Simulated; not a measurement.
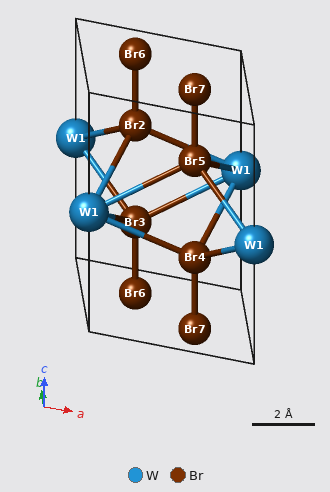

Figure 1. The structure (ball-and-stick view of the cell of the calculation, seen at an oblique angle; atoms are numbered from 1 in the order of the input). An atom can appear more than once, as a periodic image.

**WBr6: a changed input and its effect**

System: WBr6 (P6/mmm, 7 atoms in the cell).
Method of the first run: DFT PBE, scalar-relativistic, plane waves, PAW, spin-polarised.

The structure was made by a generator, so it may or may not be a known phase. Text and figures count atoms from 1; the logs count them from 0 in places.

### Input, the first run
```yaml
crystal:
  lattice:
    - [5.95065372, 0.0, 0.0]
    - [-2.97532686, 5.15341729, 0.0]
    - [0.0, 0.0, 8.47270145]
  atoms:
    - { symbol: W, position: [0.0, 0.0, 0.5] }
    - { symbol: Br, position: [0.33333333, 0.66666667, 0.70235801] }
    - { symbol: Br, position: [0.33333333, 0.66666667, 0.29764199] }
    - { symbol: Br, position: [0.66666667, 0.33333333, 0.29764199] }
    - { symbol: Br, position: [0.66666667, 0.33333333, 0.70235801] }
    - { symbol: Br, position: [0.33333333, 0.66666667, 0.0] }
    - { symbol: Br, position: [0.66666667, 0.33333333, 0.0] }
basis:
  ecutwfc: 420
kpoints:
  mp_grid: { grid: [3, 3, 2] }
hamiltonian:
  xc: pbe
scf:
  occupations: { method: gaussian, width: 0.1 }
  lower_state_search: "off"
output:
  forces: true
  stress: true
  eigenvalues: true
  populations: true
magnetization:
  spin_polarized: true
```

Launched with:
```bash
dft run input.yaml --threads 1 --pin off --max-ram 2560MiB --backend cpu --events-out ev --progress --plain --runs-dir out
```

Hardware: 1 thread of Intel Xeon (Granite Rapids), 32 GiB of memory available, shared host.

### Output, shortened to warnings, some set-up lines, iterations and results (the first run)
```
Basis set: ecut = 420 eV, 5045 PW (Γ), exchange–correlation on 80×80×120 points (8 copies of the dense FFT grid, shifted against one another)
Symmetry: 24 space group operations
k-points: 6 of 18
Initial density: superposition of atomic densities (chi_scale 0.1, normalization cell, long waves kept (reshape's long-wave potential 0.20 eV rms))
[...]
SCF iter   1: F=—  HF=-27076.828812 eV  |F-HF|=—  |Δ(HF+E_count)|=         —  Δρ=4.06e-2 (↑4.06e-2 ↓4.06e-2)  dr2=7.10e1  dr2_m=0.00e0  M=0.000 μB ∫|m|=0.000 μB  β_m=0.30  …
SCF iter   2: F=—  HF=-27076.921325 eV  |F-HF|=—  |Δ(HF+E_count)|=   9.25e-2  Δρ=3.17e-2 (↑3.17e-2 ↓3.17e-2)  dr2=3.49e1  dr2_m=0.00e0  M=0.000 μB ∫|m|=0.000 μB  β_m=0.24  …
SCF iter   3: F=—  HF=-27074.693157 eV  |F-HF|=—  |Δ(HF+E_count)|=    2.23e0  Δρ=1.44e-2 (↑1.44e-2 ↓1.44e-2)  dr2=4.14e0  dr2_m=0.00e0  M=0.000 μB ∫|m|=0.000 μB  β_m=0.34  …
SCF iter   4: F=—  HF=-27074.450815 eV  |F-HF|=—  |Δ(HF+E_count)|=   2.42e-1  Δρ=9.85e-3 (↑9.85e-3 ↓9.85e-3)  dr2=3.47e0  dr2_m=0.00e0  M=0.000 μB ∫|m|=0.000 μB  β_m=0.52  …
SCF iter   5: F=—  HF=-27069.842583 eV  |F-HF|=—  |Δ(HF+E_count)|=    4.61e0  Δρ=5.96e-2 (↑5.96e-2 ↓4.24e-2)  dr2=8.25e0  dr2_m=5.83e0  M=10.000 μB ∫|m|=10.015 μB  …
[... 9 lines ...]
SCF iter  15: F=—  HF=-27076.632935 eV  |F-HF|=—  |Δ(HF+E_count)|=   4.32e-6  Δρ=1.18e-5 (↑1.09e-5 ↓1.18e-5)  dr2=1.22e-6  dr2_m=1.86e-7  M=4.280 μB ∫|m|=5.418 μB  β_m=0.95  …
SCF iter  16: F=—  HF=-27076.632935 eV  |F-HF|=—  |Δ(HF+E_count)|=   5.30e-7  Δρ=4.89e-6 (↑4.78e-6 ↓4.89e-6)  dr2=3.14e-7  dr2_m=3.78e-8  M=4.279 μB ∫|m|=5.418 μB  β_m=0.97  …
SCF iter  17: F=—  HF=-27076.632935 eV  |F-HF|=—  |Δ(HF+E_count)|=   1.61e-7  Δρ=2.78e-6 (↑2.78e-6 ↓9.98e-7)  dr2=1.01e-7  dr2_m=4.26e-9  M=4.279 μB ∫|m|=5.418 μB  β_m=0.99  …
SCF iter  18: F=-27076.632935 eV  HF=-27076.632935 eV  |F-HF|=2.12e-9  |Δ(HF+E_count)|=   1.88e-8  Δρ=5.41e-7 (↑5.41e-7 ↓2.58e-7)  dr2=2.53e-9  dr2_m=1.41e-10  M=4.279 μB …
SCF 1 converged in 18 iterations: F = -27076.632935 eV  dr2 = 2.53e-9
SCF converged after 18 iterations
Magnetization: 4.2793 μB (30.1396 up, 25.8604 down)
Absolute magnetization: 5.4101 μB (∫|ρ↑−ρ↓|, with the PAW one-centre terms)
Spin contamination: 0.5483 ħ² per cell (⟨S²⟩ above its minimum at these occupations)
Per-site moments (μB) at R_I (Å): [(4.269579619364321, 1.5838604518317114), (-0.07410713206153961, 1.0402555846047277), (-0.07410713206153946, 1.040255584604728), (-0.07410713206153963, 1.040255584604728), (-0.07410713206153952, 1.0402555846047277), (-0.05140537613978873, 1.0402555846047277), …
Free energy (F): -27076.632935 eV
Harris-Foulkes:  -27076.632935 eV  (|F-HF|=2.12e-9)
Internal energy: -27076.587588 eV  (E = F + TS)
E sigma→0 (E₀):  -27076.610261 eV
Entropy (-TS):   -0.045346 eV (-6.478 meV/atom)
Fermi energy:    2.390493 eV
--- Per-component energies (eV) ---
  E_band       = -492.204243
  E_kinetic    = 1234.855771
  E_local      = -3079.904332  (includes V_loc(G=0)·N_el)
  E_nonlocal   = 429.351601
  E_hartree    = 981.750948
  E_xc         = -1838.442135
  E_vxc        = -840.615890  (∫ρ·V_xc dr)
  E_paw        = -22046.536799  (= ΣΔE_a)
  E_vpaw       = -199.391837  (= ΣTr[D̂ρ^β])
  E_aug_tail   = -0.000066  (compensation charges beyond the density's cutoff)
  E_ewald      = -2757.662577
  E_smearing   = -0.045346  (= −TS)
  E_closure    = 0.000000  (closes the sum)
  Σ components = -27076.632935   (vs F -27076.632935, Δ=0.00e0)
--- Forces (eV/Å), atoms counted from 1 ---
  atom   1  W      0.00000000    -0.00000000     0.00000000
  atom   2  Br    -0.00000000    -0.00000000    -0.14890154
  atom   3  Br     0.00000000    -0.00000000     0.14890154
  atom   4  Br     0.00000000     0.00000000     0.14890154
  atom   5  Br     0.00000000     0.00000000    -0.14890154
  atom   6  Br     0.00000000    -0.00000000     0.00000000
  atom   7  Br    -0.00000000     0.00000000     0.00000000
  max |Σ_I F_I| component: 4.63e-17 eV/Å
--- Stress (GPa, compression-positive) ---
       -0.282268       0.000000       0.000000
        0.000000      -0.282268       0.000000
        0.000000       0.000000       0.308350
  P = ⅓ Tr σ = -0.0854 GPa (-0.854 kbar)
--- Löwdin populations: 7 sites ---
  site symbol       q [e]    m [muB]
     0      W     13.3308     4.8061
     1     Br      7.1605    -0.1060
     2     Br      7.1605    -0.1060
     3     Br      7.1605    -0.1060
     4     Br      7.1605    -0.1060
     5     Br      6.8984    -0.0693
     6     Br      6.8984    -0.0693
  spilling = 0.004114 (of n_electrons = 56.000000)
```

The second run used a changed input.

### The two runs side by side

| quantity | the first run | the second run |
| --- | --- | --- |
| outcome | converged | converged |
| free energy per atom (eV) | −3868.0904 | −3867.7606 |
| energy per atom, smearing taken to zero (eV) | −3868.0872 | −3867.7519 |
| gap on the mesh (eV) | 0.00 | 0.00 |
| net moment of the cell (μB) | 4.28 | – |
| absolute moment of the cell (μB) | 5.41 | – |
| pressure (GPa) | −0.09 | −1.10 |
| largest force (eV/Å) | 0.149 | 0.532 |
| SCF iterations | 18 | 11 |
| irreducible k-points | 6 | 6 |
| plane waves at Γ | 5045 | 5045 |
| wall time (shared host) | 5.7 s | 2.1 s |

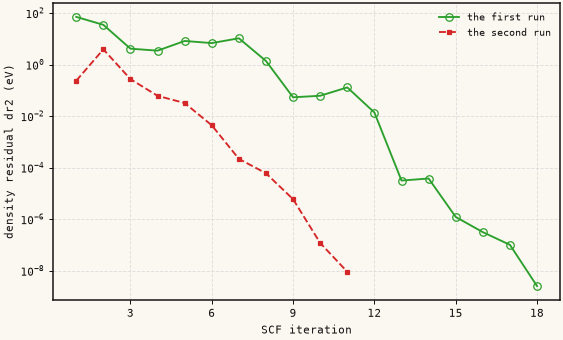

Figure 2. Convergence of the two runs: density residual dr2 against the SCF iteration. The first run takes 18 iterations in all, and the second run takes 11.

Which change of the input explains these differences?

The change (lines with − go, lines with + come):
```diff
-  populations: true
-magnetization:
-  spin_polarized: true
```

With the same functional and potentials, the second run lies 329.9 meV per atom higher. The pressure goes from −0.09 to −1.10 GPa. The largest force goes from 0.149 to 0.532 eV/Å. The SCF takes 11 iterations against 18. On the same kind of shared host the second run took about 0.37 times as long. The two runs start from different initial densities, which also moves the count.

### Output, shortened to warnings, some set-up lines, iterations and results (the second run)
```
Basis set: ecut = 420 eV, 5045 PW (Γ), exchange–correlation on 80×80×120 points (8 copies of the dense FFT grid, shifted against one another)
Symmetry: 24 space group operations
k-points: 6 of 18
Initial density: superposition of atomic densities (neutral atoms: chi_scale 0, normalization atom), corrected by the library's trained network
[...]
SCF iter   1: F=—  HF=-27074.327235 eV  |F-HF|=—  |Δ(HF+E_count)|=         —  Δρ=1.22e-2  dr2=2.37e-1  ethr=1.77e-3  ⟨swp⟩=8.3  Hψ=943  notcnv=0
SCF iter   2: F=—  HF=-27074.627945 eV  |F-HF|=—  |Δ(HF+E_count)|=   3.01e-1  Δρ=4.04e-2  dr2=3.90e0  ethr=4.23e-4  ⟨swp⟩=2.0  Hψ=450  notcnv=0  recentre
SCF iter   3: F=—  HF=-27074.338385 eV  |F-HF|=—  |Δ(HF+E_count)|=   2.90e-1  Δρ=1.17e-2  dr2=2.73e-1  ethr=4.23e-4  ⟨swp⟩=2.0  Hψ=420  notcnv=0
SCF iter   4: F=—  HF=-27074.324143 eV  |F-HF|=—  |Δ(HF+E_count)|=   1.42e-2  Δρ=5.67e-3  dr2=6.13e-2  ethr=4.23e-4  ⟨swp⟩=1.0  Hψ=234  notcnv=0
SCF iter   5: F=—  HF=-27074.325112 eV  |F-HF|=—  |Δ(HF+E_count)|=   9.69e-4  Δρ=3.98e-3  dr2=3.22e-2  ethr=1.10e-4  ⟨swp⟩=1.0  Hψ=210  notcnv=0
SCF iter   6: F=—  HF=-27074.324043 eV  |F-HF|=—  |Δ(HF+E_count)|=   1.07e-3  Δρ=1.47e-3  dr2=4.40e-3  ethr=5.76e-5  ⟨swp⟩=1.0  Hψ=218  notcnv=0
SCF iter   7: F=—  HF=-27074.323901 eV  |F-HF|=—  |Δ(HF+E_count)|=   1.42e-4  Δρ=2.61e-4  dr2=2.19e-4  ethr=7.86e-6  ⟨swp⟩=1.0  Hψ=210  notcnv=0
SCF iter   8: F=—  HF=-27074.323977 eV  |F-HF|=—  |Δ(HF+E_count)|=   7.56e-5  Δρ=1.46e-4  dr2=6.04e-5  ethr=3.92e-7  ⟨swp⟩=2.0  Hψ=285  notcnv=0
SCF iter   9: F=—  HF=-27074.323928 eV  |F-HF|=—  |Δ(HF+E_count)|=   4.92e-5  Δρ=4.14e-5  dr2=5.95e-6  ethr=1.08e-7  ⟨swp⟩=1.8  Hψ=231  notcnv=0
SCF iter  10: F=—  HF=-27074.323928 eV  |F-HF|=—  |Δ(HF+E_count)|=   5.75e-7  Δρ=6.55e-6  dr2=1.19e-7  ethr=1.06e-8  ⟨swp⟩=2.2  Hψ=296  notcnv=0
SCF iter  11: F=-27074.323928 eV  HF=-27074.323928 eV  |F-HF|=8.77e-10  |Δ(HF+E_count)|=   5.71e-8  Δρ=2.11e-6  dr2=9.07e-9  ethr=1.79e-10  ⟨swp⟩=5.7  Hψ=837  notcnv=0
SCF 1 converged in 11 iterations: F = -27074.323928 eV  dr2 = 9.07e-9
SCF converged after 11 iterations
Free energy (F): -27074.323928 eV
Harris-Foulkes:  -27074.323928 eV  (|F-HF|=8.77e-10)
Internal energy: -27074.202244 eV  (E = F + TS)
E sigma→0 (E₀):  -27074.263086 eV
Entropy (-TS):   -0.121684 eV (-17.383 meV/atom)
Fermi energy:    2.578376 eV
--- Per-component energies (eV) ---
  E_band       = -499.780654
  E_kinetic    = 1227.675175
  E_local      = -3063.037386  (includes V_loc(G=0)·N_el)
  E_nonlocal   = 428.801976
  E_hartree    = 969.681568
  E_xc         = -1833.957129
  E_vxc        = -834.438978  (∫ρ·V_xc dr)
  E_paw        = -22045.703806  (= ΣΔE_a)
  E_vpaw       = -198.143441  (= ΣTr[D̂ρ^β])
  E_aug_tail   = -0.000065  (compensation charges beyond the density's cutoff)
  E_ewald      = -2757.662577
  E_smearing   = -0.121684  (= −TS)
  E_closure    = 0.000000  (closes the sum)
  Σ components = -27074.323928   (vs F -27074.323928, Δ=0.00e0)
--- Forces (eV/Å), atoms counted from 1 ---
  atom   1  W      0.00000000    -0.00000000     0.00000000
  atom   2  Br     0.00000000    -0.00000000    -0.53164330
  atom   3  Br     0.00000000    -0.00000000     0.53164330
  atom   4  Br     0.00000000     0.00000000     0.53164330
  atom   5  Br     0.00000000     0.00000000    -0.53164330
  atom   6  Br    -0.00000000    -0.00000000     0.00000000
  atom   7  Br     0.00000000     0.00000000     0.00000000
  max |Σ_I F_I| component: 2.22e-16 eV/Å
--- Stress (GPa, compression-positive) ---
       -2.038129      -0.000000       0.000000
        0.000000      -2.038129       0.000000
        0.000000       0.000000       0.775575
  P = ⅓ Tr σ = -1.1002 GPa (-11.002 kbar)
```

For both runs: Spin–orbit coupling is left out, which matters for W. For the first run: Warnings: spin is on but no starting moments are given.
